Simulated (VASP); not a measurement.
**Band-structure calculation of SrO**

System: SrO (Imm2, 2 atoms in the cell).
Method: DFT, r2SCAN, plane waves, PAW (VASP 6.6.1).

The structure was built on a prototype by a generator. The geometry comes from this level: r2SCAN (a point of a series of strains). It belongs to a series of runs on one base structure; here: shear_xy strain +2.5%.

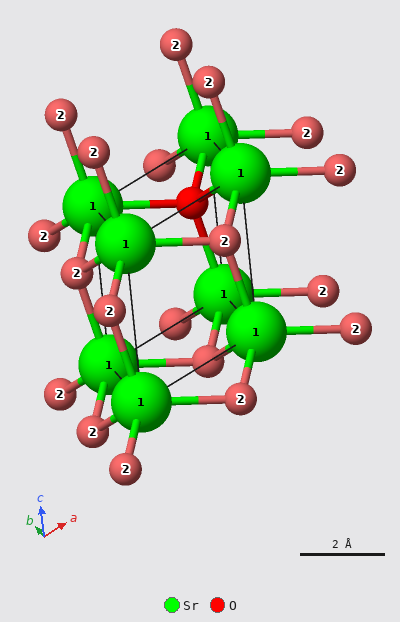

*The input geometry (ball-and-stick view of the reduced cell, seen slightly off an axis; neighbours outside the cell are drawn fainter; atoms are numbered from 1 in the order of the input).*

### Summary

| quantity | value |
| --- | --- |
| outcome | converged |
| space group (tolerance 0.01 Å) | Imm2 (44) |
| electrons treated | 16 |
| free energy | −26.6295 eV |
| Fermi energy | 0.056 eV |
| band gap | 2.90 eV |
| pressure | 0.45 GPa |
| largest force (length of the vector) | 0.002 eV/Å |
| hardware | 1 CPU thread, shared host |
| wall time | 2.1 min |
| peak memory | 0.23 GiB |

### INCAR
```
ENCUT = 520.000000
SIGMA = 0.010000
EDIFF = 1.00e-07
ALGO = Normal
METAGGA = R2SCAN
PREC = Accurate
IBRION = -1
ISIF = 2
ISMEAR = 0
NBANDS = 15
NELM = 120
NSW = 0
LASPH = .TRUE.
LCHARG = .TRUE.
LELF = .TRUE.
LWAVE = .FALSE.
LREAL = .FALSE.
```

### KPOINTS
```
KPOINTS created by Atomic Simulation Environment
0
Gamma
8 8 8
0 0 0
```

### KPOINTS_OPT
```
special points
6
Reciprocal
0.0000000000 0.0000000000 0.0000000000 1
-0.5000000000 -0.5000000000 0.0000000000 1
-0.3750000000 -0.3750000000 0.2500000000 1
-0.3750000000 0.0000000000 0.3750000000 1
0.0000000000 0.0000000000 0.5000000000 1
-0.5000000000 -0.2500000000 0.2500000000 1
```

### POSCAR
```
Sr O
 1.0000000000000000
     0.0349035128000000    2.7922810265000000    2.7922810265000000
     2.7922810265000000    0.0349035128000000    2.7922810265000000
     2.8271845393000001    2.8271845393000001    0.0000000000000000
 Sr  O
   1   1
Cartesian
  0.0000000000000000 -0.0000000000000000  0.0125204334609432
  1.4135922696499998  1.4135922696499998  1.3836200797890568
```

Launched with:
```bash
mpirun -np 1 vasp_std
```

### OSZICAR
```
N       E                     dE             d eps       ncg     rms          rms(c)
DAV:   1     0.561152195361E+02    0.56115E+02   -0.82688E+03  2850   0.103E+03
DAV:   2    -0.310355815430E+02   -0.87151E+02   -0.79426E+02  3987   0.222E+02
DAV:   3    -0.352813038428E+02   -0.42457E+01   -0.42143E+01  3815   0.451E+01
DAV:   4    -0.353995849574E+02   -0.11828E+00   -0.11826E+00  3504   0.728E+00
DAV:   5    -0.354025587457E+02   -0.29738E-02   -0.29737E-02  3871   0.908E-01    0.167E+01
DAV:   6    -0.264111324129E+02    0.89914E+01   -0.61889E+00  3830   0.192E+01    0.143E+01
DAV:   7    -0.265939352156E+02   -0.18280E+00   -0.27385E-01  3011   0.454E+00    0.801E+00
DAV:   8    -0.266319612147E+02   -0.38026E-01   -0.15183E-01  2927   0.389E+00    0.778E-01
DAV:   9    -0.266309085713E+02    0.10526E-02   -0.44558E-02  3760   0.176E+00    0.398E-01
DAV:  10    -0.266292987899E+02    0.16098E-02   -0.89027E-03  3214   0.855E-01    0.178E-01
DAV:  11    -0.266295375171E+02   -0.23873E-03   -0.93946E-04  2878   0.278E-01    0.825E-02
DAV:  12    -0.266294926483E+02    0.44869E-04   -0.30405E-04  3494   0.127E-01    0.271E-02
DAV:  13    -0.266294952710E+02   -0.26227E-05   -0.21693E-05  2948   0.445E-02    0.908E-03
DAV:  14    -0.266294954523E+02   -0.18134E-06   -0.65528E-07  3774   0.739E-03    0.517E-03
DAV:  15    -0.266294952141E+02    0.23825E-06   -0.88560E-07  3081   0.807E-03    0.798E-04
DAV:  16    -0.266294951667E+02    0.47400E-07   -0.97754E-08  1988   0.230E-03
   1 F= -.26629495E+02 E0= -.26629495E+02  d E =-.617676E-32
       N       E                     dE             ncg
DAV:   1     0.230426499864E+04   -0.36042E+04      180
DAV:   2     0.183551886870E+04   -0.46875E+03      250
DAV:   3     0.181666759897E+04   -0.18851E+02      239
DAV:   4     0.181621726419E+04   -0.45033E+00      238
DAV:   5     0.181620722711E+04   -0.10037E-01      254
DAV:   6     0.181620718744E+04   -0.39669E-04      238
DAV:   7     0.181620718709E+04   -0.35376E-06      192
DAV:   8     0.181620718708E+04   -0.30800E-08      195
```

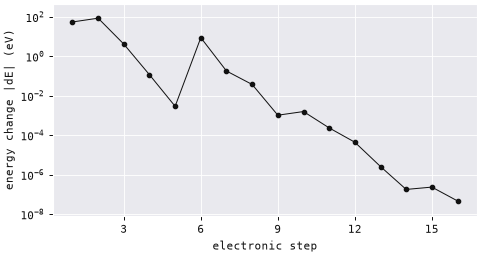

*Convergence of the self-consistent field: energy change |dE| against the electronic step.*

It takes 16 electronic steps. The density is held fixed in the first few steps, and dE rises again when its update begins.

### Parts of OUTCAR
```
k-points           NKPTS =     95   k-points in BZ     NKDIM =     95   number of bands    NBANDS=     15

   NELECT =      16.0000    total number of electrons

   dimension x,y,z NGX =    30 NGY =   30 NGZ =   30
   dimension x,y,z NGXF=    60 NGYF=   60 NGZF=   60

  energy-cutoff  :      520.00
  volume of cell :       43.54
      direct lattice vectors                 reciprocal lattice vectors
     0.034903513  2.792281026  2.792281026    -0.181331717  0.181331717  0.179065071
     2.792281026  0.034903513  2.792281026     0.181331717 -0.181331717  0.179065071
     2.827184539  2.827184539  0.000000000     0.176854391  0.176854391 -0.179065071

 k-points in reciprocal lattice and weights: KPOINTS created by Atomic Simulation Env
   0.00000000  0.00000000  0.00000000       0.002
   0.12500000  0.00000000  0.00000000       0.008
   0.25000000  0.00000000  0.00000000       0.008
   0.37500000  0.00000000  0.00000000       0.008
   0.50000000  0.00000000  0.00000000       0.004
   0.12500000  0.12500000  0.00000000       0.004
   0.25000000  0.12500000  0.00000000       0.008
   0.37500000  0.12500000  0.00000000       0.008
   0.50000000  0.12500000  0.00000000       0.008
  -0.37500000  0.12500000  0.00000000       0.008
  -0.25000000  0.12500000  0.00000000       0.008
  -0.12500000  0.12500000  0.00000000       0.004
   0.25000000  0.25000000  0.00000000       0.004
   0.37500000  0.25000000  0.00000000       0.008
   0.50000000  0.25000000  0.00000000       0.008
  -0.37500000  0.25000000  0.00000000       0.008
  -0.25000000  0.25000000  0.00000000       0.004
   0.37500000  0.37500000  0.00000000       0.004
   0.50000000  0.37500000  0.00000000       0.008
  -0.37500000  0.37500000  0.00000000       0.004
   0.50000000  0.50000000  0.00000000       0.002
   0.00000000  0.00000000  0.12500000       0.008
   0.12500000  0.00000000  0.12500000       0.008
   0.25000000  0.00000000  0.12500000       0.016
   0.37500000  0.00000000  0.12500000       0.016
   0.50000000  0.00000000  0.12500000       0.016
  -0.37500000  0.00000000  0.12500000       0.016
  -0.25000000  0.00000000  0.12500000       0.016
  -0.12500000  0.00000000  0.12500000       0.016
   0.25000000  0.25000000  0.12500000       0.008
   0.37500000  0.25000000  0.12500000       0.016
   0.50000000  0.25000000  0.12500000       0.016
  -0.37500000  0.25000000  0.12500000       0.016
  -0.25000000  0.25000000  0.12500000       0.016
  -0.12500000  0.25000000  0.12500000       0.008
   0.37500000  0.37500000  0.12500000       0.008
   0.50000000  0.37500000  0.12500000       0.016
  -0.37500000  0.37500000  0.12500000       0.016
  -0.25000000  0.37500000  0.12500000       0.008
   0.50000000  0.50000000  0.12500000       0.008
  -0.37500000  0.50000000  0.12500000       0.008
   0.00000000  0.00000000  0.25000000       0.008
   0.12500000  0.00000000  0.25000000       0.016
   0.25000000  0.00000000  0.25000000       0.008
   0.37500000  0.00000000  0.25000000       0.016
   0.50000000  0.00000000  0.25000000       0.016
  -0.37500000  0.00000000  0.25000000       0.016
  -0.25000000  0.00000000  0.25000000       0.016
  -0.12500000  0.00000000  0.25000000       0.016
   0.12500000  0.12500000  0.25000000       0.004
   0.37500000  0.12500000  0.25000000       0.016
   0.50000000  0.12500000  0.25000000       0.016
  -0.37500000  0.12500000  0.25000000       0.008
   0.37500000  0.37500000  0.25000000       0.008
   0.50000000  0.37500000  0.25000000       0.016
  -0.37500000  0.37500000  0.25000000       0.016
  -0.25000000  0.37500000  0.25000000       0.016
  -0.12500000  0.37500000  0.25000000       0.008
   0.50000000  0.50000000  0.25000000       0.008
  -0.37500000  0.50000000  0.25000000       0.016
  -0.25000000  0.50000000  0.25000000       0.008
  -0.37500000 -0.37500000  0.25000000       0.004
   0.00000000  0.00000000  0.37500000       0.008
   0.12500000  0.00000000  0.37500000       0.016
   0.25000000  0.00000000  0.37500000       0.016
   0.37500000  0.00000000  0.37500000       0.008
   0.50000000  0.00000000  0.37500000       0.016
  -0.37500000  0.00000000  0.37500000       0.016
  -0.25000000  0.00000000  0.37500000       0.016
  -0.12500000  0.00000000  0.37500000       0.016
   0.12500000  0.12500000  0.37500000       0.008
   0.25000000  0.12500000  0.37500000       0.008
   0.50000000  0.12500000  0.37500000       0.016
  -0.37500000  0.12500000  0.37500000       0.016
  -0.25000000  0.12500000  0.37500000       0.016
  -0.12500000  0.12500000  0.37500000       0.016
   0.50000000  0.50000000  0.37500000       0.008
  -0.37500000  0.50000000  0.37500000       0.016
  -0.25000000  0.50000000  0.37500000       0.016
  -0.12500000  0.50000000  0.37500000       0.008
  -0.37500000 -0.37500000  0.37500000       0.008
  -0.25000000 -0.37500000  0.37500000       0.008
   0.00000000  0.00000000  0.50000000       0.004
   0.12500000  0.00000000  0.50000000       0.016
   0.25000000  0.00000000  0.50000000       0.016
   0.37500000  0.00000000  0.50000000       0.016
   0.50000000  0.00000000  0.50000000       0.004
   0.12500000  0.12500000  0.50000000       0.008
   0.25000000  0.12500000  0.50000000       0.016
   0.37500000  0.12500000  0.50000000       0.008
  -0.37500000  0.12500000  0.50000000       0.008
  -0.25000000  0.12500000  0.50000000       0.016
  -0.12500000  0.12500000  0.50000000       0.008
   0.25000000  0.25000000  0.50000000       0.004
  -0.25000000  0.25000000  0.50000000       0.004

 E-fermi :   0.0558

 k-point     1 :       0.0000    0.0000    0.0000
  band No.  band energies     occupation
      1     -33.3199      2.00000
      2     -15.7628      2.00000
      3     -14.5848      2.00000
      4     -14.5834      2.00000
      5     -14.5814      2.00000
      6      -0.9068      2.00000
      7      -0.8716      2.00000
      8      -0.8343      2.00000
      9       2.8778      0.00000
     10       8.6366      0.00000
     11       8.6601      0.00000
     12       9.9342      0.00000
     13       9.9822      0.00000
     14       9.9988      0.00000
     15      15.3918      0.00000

 k-point     2 :       0.1250    0.0000    0.0000
  band No.  band energies     occupation
      1     -33.3103      2.00000
      2     -16.0196      2.00000
      3     -14.5989      2.00000
      4     -14.5980      2.00000
      5     -14.3615      2.00000
      6      -0.9429      2.00000
      7      -0.8511      2.00000
      8      -0.8066      2.00000
      9       3.3942      0.00000
     10       8.2818      0.00000
     11       8.3236      0.00000
     12       9.6087      0.00000
     13      10.3483      0.00000
     14      10.3952      0.00000
     15      14.3431      0.00000

 k-point     3 :       0.2500    0.0000    0.0000
  band No.  band energies     occupation
      1     -33.2871      2.00000
      2     -16.4516      2.00000
      3     -14.6329      2.00000
      4     -14.6295      2.00000
      5     -14.0292      2.00000
      6      -0.9780      2.00000
      7      -0.7252      2.00000
      8      -0.6961      2.00000
      9       4.4650      0.00000
     10       7.9218      0.00000
     11       8.0593      0.00000
     12       8.8801      0.00000
     13      10.7180      0.00000
     14      10.8134      0.00000
     15      12.9267      0.00000

 k-point     4 :       0.3750    0.0000    0.0000
  band No.  band energies     occupation
      1     -33.2637      2.00000
      2     -16.7774      2.00000
      3     -14.6664      2.00000
      4     -14.6605      2.00000
      5     -13.8136      2.00000
      6      -0.8193      2.00000
      7      -0.6130      2.00000
      8      -0.5996      2.00000
      9       5.3218      0.00000
     10       7.9194      0.00000
     11       8.0346      0.00000
     12       8.2099      0.00000
     13      10.6501      0.00000
     14      10.7855      0.00000
     15      12.6733      0.00000

 k-point     5 :       0.5000    0.0000    0.0000
  band No.  band energies     occupation
      1     -33.2540      2.00000
      2     -16.8956      2.00000
      3     -14.6802      2.00000
      4     -14.6732      2.00000
      5     -13.7440      2.00000
      6      -0.7011      2.00000
      7      -0.5710      2.00000
      8      -0.5649      2.00000
      9       5.6303      0.00000
     10       7.6164      0.00000
     11       8.0166      0.00000
     12       8.3250      0.00000
     13      10.5042      0.00000
     14      10.6392      0.00000
     15      13.2792      0.00000

 [... the levels of 89 k-points are left out ...]

 k-point    95 :      -0.2500    0.2500    0.5000
  band No.  band energies     occupation
      1     -33.2356      2.00000
      2     -17.0451      2.00000
      3     -14.9425      2.00000
      4     -14.8187      2.00000
      5     -13.2855      2.00000
      6      -0.7371      2.00000
      7      -0.6740      2.00000
      8      -0.0270      2.00000
      9       4.8886      0.00000
     10       6.1325      0.00000
     11       9.1611      0.00000
     12      10.1967      0.00000
     13      11.5335      0.00000
     14      12.4794      0.00000
     15      13.2026      0.00000

  Total        0.1259866      0.1259866      0.1161687     -0.1798990      0.0000000      0.0000000
  in kB        4.6365542      4.6365542      4.2752379     -6.6206373      0.0000000      0.0000000
  external PRESSURE =       4.5161154 kB  Pullay stress =       0.0000000 kB

 POSITION                                       TOTAL-FORCE (eV/Angst)
 -----------------------------------------------------------------------------------
      2.82718      2.82718      0.01252        -0.000000     -0.000000      0.001871
      1.41359      1.41359      1.38362         0.000000      0.000000     -0.001871
 -----------------------------------------------------------------------------------
    total drift:                               -0.000000     -0.000000      0.000041

  FREE ENERGIE OF THE ION-ELECTRON SYSTEM (eV)
  ---------------------------------------------------
  free  energy   TOTEN  =       -26.6294951667 eV

  energy  without entropy=      -26.6294951667  energy(sigma->0) =      -26.62949517
```

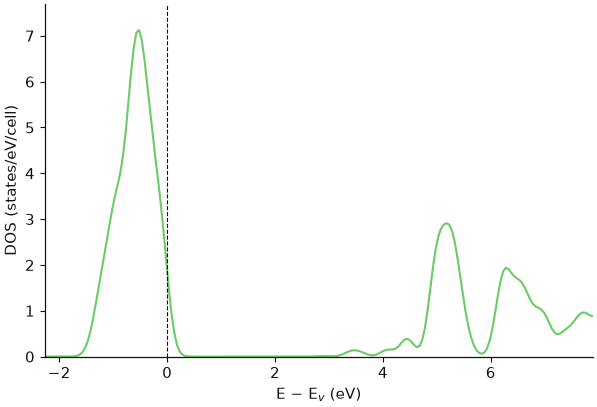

*Density of states (the curve is built from the levels of the k mesh with Gaussians 0.3 eV wide, which also blur the band edges), with energies from the valence-band top.*

There is a gap of 2.90 eV on the k-point mesh. Small ripples come from the finite k-point mesh.

Hardware: one MPI rank of Intel Xeon 6975P-C. The machine was shared with other jobs.
